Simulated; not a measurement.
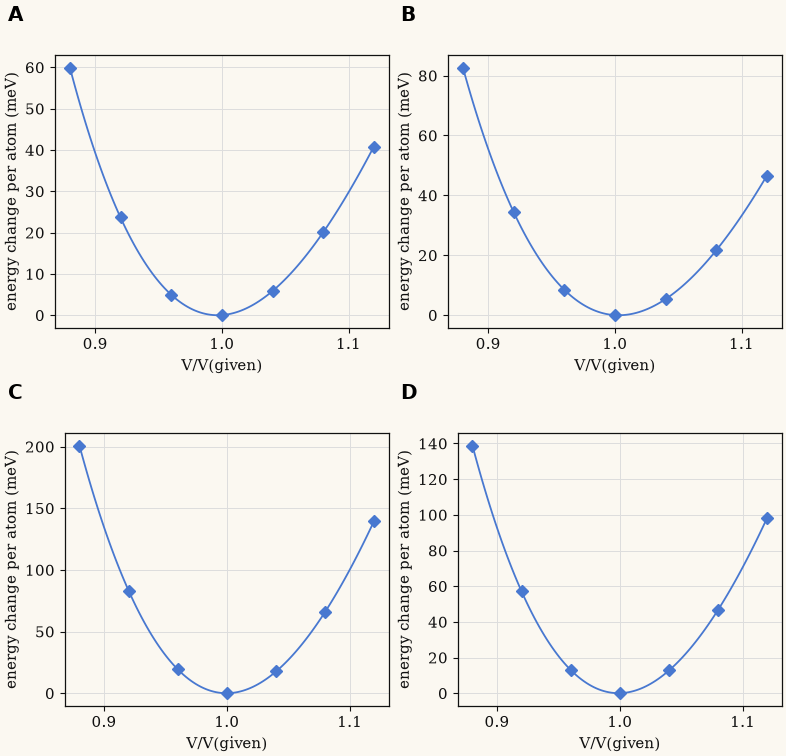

Each panel shows the energy change per atom against V/V(given) for one of these solids: Ga, Fd-3m (No. 227), 24.1 Å³/atom; Pb, Pm-3m (No. 221), 33.1 Å³/atom; Ta, Fm-3m (No. 225), 18.6 Å³/atom; V, Fm-3m (No. 225), 13.7 Å³/atom.

How it was computed, with an electronic-structure code: plane-wave DFT, scalar-relativistic PAW made under PBE with cores redone for the functional, no dispersion; the given relaxed cell is scaled uniformly, energy at zero smearing counts from the unscaled cell, pressure at the given Fermi-Dirac smearing is positive in compression. Level: r2SCAN, no spin polarisation.

Question: Match the panels to the solids.

Answer: A is Ga (energy change per atom from 0.00 meV to 59.90 meV, V0 24.02 Å³/atom, B0 45.2 GPa); B is Pb (energy change per atom from 0.00 meV to 82.66 meV, V0 33.2 Å³/atom, B0 41 GPa); C is Ta (energy change per atom from 0 meV to 201 meV, V0 18.62 Å³/atom, B0 198 GPa); D is V (energy change per atom from 0 meV to 139 meV, V0 13.72 Å³/atom, B0 188 GPa).

Run times: 28 timed runs behind this (r2SCAN equation of state) took 3.1 to 13 s of wall time each (median 5.5 s), on one thread of Intel Xeon Platinum 8259CL (Skylake/Cascade Lake). The hosts were shared with other jobs. The program was a development build.
